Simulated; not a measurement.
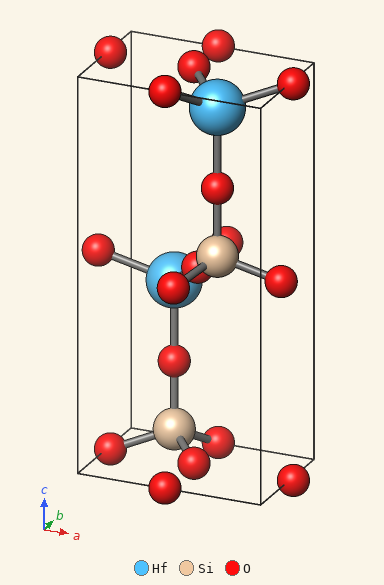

The figure gives a ball-and-stick picture of the atoms, viewed slightly off an axis. Atoms at the boundary of the conventional unit cell (the box) are drawn once for each face, edge or corner they touch.

HfSiO$_{4}$, space group P6_3mc (No. 186), a = 5.84 Å, b = 5.84 Å, c = 9.52 Å, α = 90.00°, β = 90.00°, γ = 120.00°.

Run with an electronic-structure code, DFT PBE, scalar-relativistic, plane waves, PAW and these settings: an energy cutoff of 420 eV, 6×6×4 k-mesh, no spin polarisation.

Classify it as metallic or gapped, with the value.

An insulator at this level, with a gap of 4.77 eV on the k-mesh (the true edges may lie between mesh points, so the gap can be somewhat smaller).

Starting structure: a structure type filled with these elements by a generator (whether the compound takes this form wasn't checked). What is shown is the relaxed result from DFT PBE, scalar-relativistic, plane waves, PAW.

Time and hardware: the PBE cell relaxation behind this (12 atoms in its input) took 3.7 min of wall time on one thread of Intel Xeon at 2.5 GHz (Skylake/Cascade Lake), with a peak memory of 0.66 GiB. The host was shared, so the time is rough. The program was a development build.
